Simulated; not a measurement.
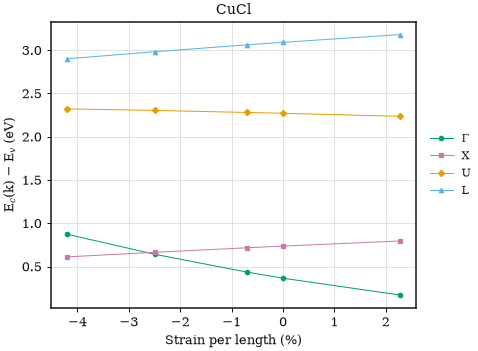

Lowest conduction level at each named k point, counted from the valence-band top at L. The names follow the standardised cell of this lattice; in reduced coordinates of the cell that was run, X is (0.5, 0, 0.5), U is (0.625, 0.25, 0.625) and L is (0.5, 0.5, 0.5).

System: rocksalt CuCl, space group Fm-3m, 2 atoms in the primitive cell, relaxed with r2SCAN; unstrained, cubic a = 5.082 Å. All lengths are scaled by the strain listed; symmetry fixes the atoms. Points keep the names and reduced coordinates of the unstrained primitive cell. Computed with an electronic-structure code: PBE, built-in PAW set, no spin polarisation, no spin-orbit coupling, 8×8×8 k mesh, 420 eV cutoff, Fermi-Dirac smearing of 0.02 eV.

**How does each level move from −4.2 % to +2.27 %?**

Γ falls by 0.70 eV, X rises by 0.19 eV, U falls by 0.08 eV and L rises by 0.28 eV.

**How fast do the levels move with strain?**

Straight lines through the points have slopes of −109 at Γ, +28 at X, −13 at U and +43 at L (meV for each 1 % of strain). The points bend away from straight lines by up to 0.03 eV, so these are means over the range.

**Does the lowest of these conduction levels change place?**

Going by straight lines between the points, the lowest is the one at X up to about −2.6 % and the one at Γ beyond.

The values:
```
 strain  Γ (eV)  X (eV)  U (eV)  L (eV)
 −4.2 %    0.87    0.61    2.32    2.90
 −2.5 %    0.64    0.66    2.30    2.98
−0.71 %    0.44    0.72    2.28    3.06
    0 %    0.37    0.74    2.27    3.09
+2.27 %    0.17    0.80    2.24    3.18
```

LDA, GGA and most meta-GGA functionals understate gaps. The usual form of CuCl is zincblende.

Cost: 5 timed runs behind this (PBE single point; inputs of 2 atoms) needed 0.51 to 1.4 s of wall time each (median 0.64 s), on 2 to 4 threads of Arm Neoverse N1 or Arm Neoverse V2 (where recorded). Launch command of the longest: `dft run input.yaml --threads 4 --pin off --max-ram 3686MiB --backend cpu --events-out ev --progress --plain --runs-dir out`. Some hosts were shared, and the program was a development build.
